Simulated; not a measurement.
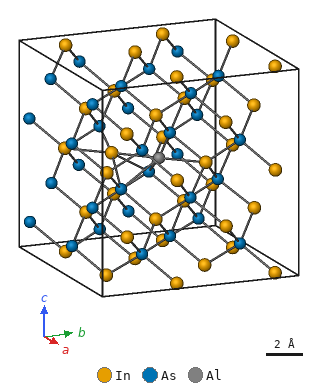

Starting structure of a defect cell of composition In$_{32}$As$_{32}$Al (cell charge +2). Style: ball-and-stick. Shown: the cell of the calculation (origin shifted), slightly off an axis.

The calculation used an electronic-structure code, DFT, PBEsol, PAW, plane waves.

Set-up: plane-wave cutoff 420 eV; k-point mesh 1 × 1 × 1; mesh shifted by (0.25, 0.25, 0.25); collinear spin; atoms relaxed in a fixed cell; force threshold 0.03 eV/Å; at most 80 steps.

```xyz
65
Lattice="12.1747 0.0000 0.0000 0.0000 12.1747 0.0000 0.0000 0.0000 12.1747" Properties=species:S:1:pos:R:3 pbc="T T T"
In    0.0095    0.0089   12.1660
In    0.0139    0.0294    6.0594
In    0.0086    6.0907   12.1646
In    0.0002    6.1281    6.0577
In    6.0470   12.1620   12.1731
In    6.0856   12.1411    6.0658
In    6.0698    6.1009   12.1534
In    5.0699    5.0784    6.0738
In    3.0388    3.0828   12.1387
In    3.0337    3.0339    6.0597
In    3.0309    9.1023   12.1717
In    2.9925    9.1392    6.0794
In    9.1322    3.0232    0.0530
In    9.1365    3.0532    6.0829
In    9.1214    9.1163    0.0222
In    9.1847    9.1625    6.0923
In    3.0461    0.0089    2.9913
In    3.0520    0.0178    9.1411
In    3.0389    6.0698    3.0635
In    3.0506    6.0872    9.1298
In    9.1369    0.0210    3.0822
In    9.1120    0.0023    9.1298
In    9.1210    6.0930    3.0350
In    9.1088    6.1077    9.1677
In   12.1682    3.0223    3.0280
In   12.1605    3.0070    9.1087
In   12.1582    9.1556    3.0492
In   12.1427    9.1401    9.1756
In    6.0739    3.0603    3.0293
In    6.0820    3.0367    9.1427
In    6.0649    9.1260    3.0614
In    6.0899    9.1537    9.1227
As    1.4964    1.5294    1.4963
As    1.5159    1.4830    7.6036
As    1.5054    7.6303    1.4969
As    1.5149    7.6052    7.5820
As    7.6203    1.5358    1.5533
As    7.6124    1.5283    7.5965
As    7.6535    7.5924    1.5317
As    7.6055    7.6058    7.6130
As    4.5778    4.5478    1.5079
As    4.5274    4.5479    7.5691
As    4.5737   10.6705    1.4995
As    4.5491   10.5937    7.6191
As   10.6945    4.5710    1.5128
As   10.6526    4.5982    7.6245
As   10.6689   10.6521    1.5127
As   10.6615   10.6492    7.6245
As    4.5774    1.5558    4.5312
As    4.5511    1.5144   10.6706
As    4.5486    7.6080    4.5792
As    4.5764    7.6096   10.6448
As   10.6676    1.5152    4.5531
As   10.6777    1.5146   10.6596
As   10.6343    7.5912    4.5261
As   10.6471    7.6193   10.6826
As    1.5351    4.5430    4.5613
As    1.5446    4.5807   10.6508
As    1.5316   10.6534    4.5555
As    1.4939   10.6780   10.6091
As    7.5933    4.5900    4.5927
As    7.6192    4.5922   10.6780
As    7.5801   10.5872    4.5656
As    7.5995   10.6261   10.6557
Al    7.1151    7.1410    6.0541
```

Q: Where does the relaxation end?

A: The atom that moves furthest is Al65 (1.31 Å roughly along [1 1 −3]). By element the largest moves are Al 1.31 Å, In 1.04 Å, As 0.43 Å. The cell stays as it was. Near-neighbour distances that change, for instance: In8–As40 3.897 → 2.740 Å, In8–In10 2.886 → 4.014 Å, As40–Al65 1.699 → 2.714 Å, In8–As42 1.677 → 2.526 Å. Bond angles that change, for instance: As42–In8–Al65 117.3° → 179.7°, In8–Al65–In16 178.5° → 118.0°, In8–Al65–As40 113.0° → 59.7°. The energy falls by 17.864 eV per cell of the calculation in 15 geometry steps. The largest force component goes from 41 to 0.012 eV/Å. The run took 20 s on 1 × NVIDIA GB200 with 8 threads of Arm Neoverse-V2, peak memory 2.4 GiB.

After the run, drawn alike:

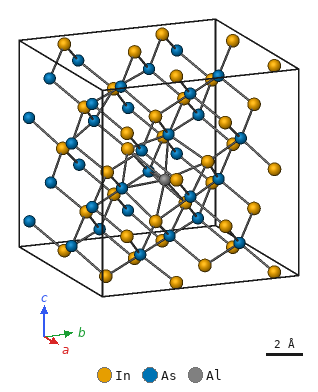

Limits of the set-up: the cell is charged, on a uniform background, and energies carry no finite-size correction.
